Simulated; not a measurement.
System: Cs₂InAgCl₆.

Input

```
crystal:
  lattice:
    - [0.0, 5.2588719734, 5.2588719734]
    - [5.2588719734, 0.0, 5.2588719734]
    - [5.2588719734, 5.2588719734, 0.0]
  atoms:
    - { symbol: Cs, position: [0.25, 0.25, 0.25] }
    - { symbol: Cs, position: [0.75, 0.75, 0.75] }
    - { symbol: Ag, position: [0.0, 0.0, 0.0] }
    - { symbol: In, position: [0.5, 0.5, 0.5] }
    - { symbol: Cl, position: [0.2586646655, 0.7413353345, 0.7413353345] }
    - { symbol: Cl, position: [0.2586646655, 0.7413353345, 0.2586646655] }
    - { symbol: Cl, position: [0.7413353345, 0.2586646655, 0.7413353345] }
    - { symbol: Cl, position: [0.7413353345, 0.2586646655, 0.2586646655] }
    - { symbol: Cl, position: [0.7413353345, 0.7413353345, 0.2586646655] }
    - { symbol: Cl, position: [0.2586646655, 0.2586646655, 0.7413353345] }
kpoints:
  mp_grid: { grid: [4, 4, 4] }
  band_path:
    path:
      - [0.0, 0.0, 0.0]
      - [0.5, 0.0, 0.5]
      - [0.625, 0.25, 0.625]
      - [0.375, 0.375, 0.75]
      - [0.5, 0.5, 0.5]
      - [0.5, 0.25, 0.75]
    npoints: 1
hamiltonian:
  xc: hse06
scf:
  occupations: { method: fixed }
  n_extra_bands: 6
output:
  forces: true
  stress: true
  eigenvalues: true
  write_density: true
  write_potential: true
  elf: true
  volumetric_format: npy
```

Command:

```sh
dft run input.yaml --threads 4 --pin off --max-ram 7372MiB --backend cpu --events-out ev --progress --plain --runs-dir out
```

Below, planes, directions and counts refer to the conventional cell (a = 10.52 Å, b = 10.52 Å, c = 10.52 Å, α = 90.00°, β = 90.00°, γ = 90.00°).

Space group Fm-3m; started from the double perovskite (elpasolite) prototype, which need not be the ambient phase.

All numbers below come from DFT, HSE06, plane waves, PAW.

> What will maps of the valence pseudo-density and electron localisation function show?

In–Cl (2.54 Å): ρ at the midpoint is about 0.39 e/Å³; the ELF peaks at about 0.85 in the valence shell of Cl, 0.8 Å from its nucleus, and is about 0.30 at the midpoint.
Ag–Cl (2.72 Å): ρ at the midpoint is about 0.24 e/Å³; the ELF peaks at about 0.85 in the valence shell of Cl, 0.7 Å from its nucleus, and drops to about 0.10 between the two atoms (no shared electron pair shows on this line).
Cs–Cl (3.72 Å): ρ is about 0.05 e/Å³ halfway; the ELF is about 0 at the midpoint: a closed-shell, largely ionic contact.

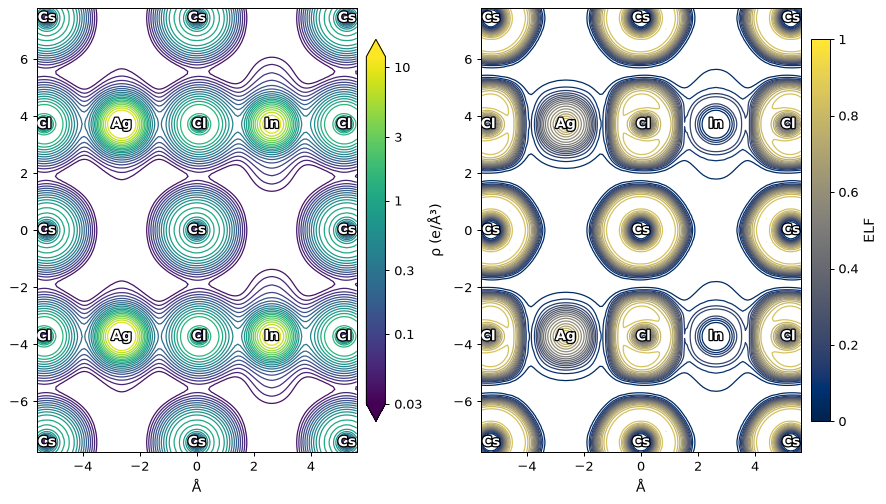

Computed valence pseudo-density and electron localisation function on the (110) plane of the conventional cell, in this order. 

Timing: the HSE06 single point behind this (10 atoms in its input) needed 3.8 min (wall time) on 4 threads of Intel Xeon Platinum 8488C (Sapphire Rapids), with a peak memory of 6 GiB. The host was shared with other jobs. The program was a development build.
